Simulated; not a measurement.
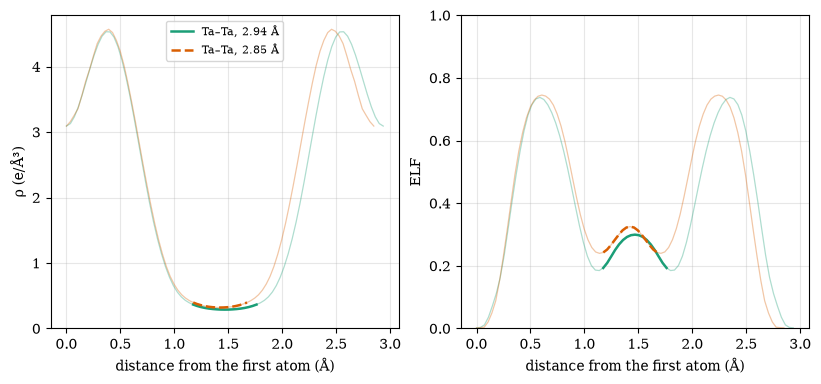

Figure. Ta. Valence pseudo-density and electron localisation function along straight lines between neighbouring atoms. Thin, pale parts lie inside the atomic spheres.

Space group Fddd (the run itself found C2/c); set up as Ta, beta-Sn type; a generated structure, not necessarily the stable one; changed on purpose from its base cell (volume × 0.96); computed pressure about 8 GPa in this cell.

Computed with DFT, PBE, plane waves (420 eV) with PAW, scalar-relativistic.

Core electrons are frozen (PAW), and the valence fields are smoothed inside the atomic spheres.

Q: What can be read from the curves?

A: Ta–Ta (2.94 Å): the density is about 0.29 e/Å³ at the midpoint; the ELF is about 0.30 at the midpoint; no localised pair shows between them.
Ta–Ta (2.85 Å): ρ at the midpoint is about 0.32 e/Å³; the ELF is about 0.35 at the midpoint.

Time and hardware: the PBE equation of state behind this (2 atoms in its input) took 55 s on one thread of Intel Xeon Platinum 8259CL (Skylake/Cascade Lake). The host was shared, so the time is rough. The program was a development build.
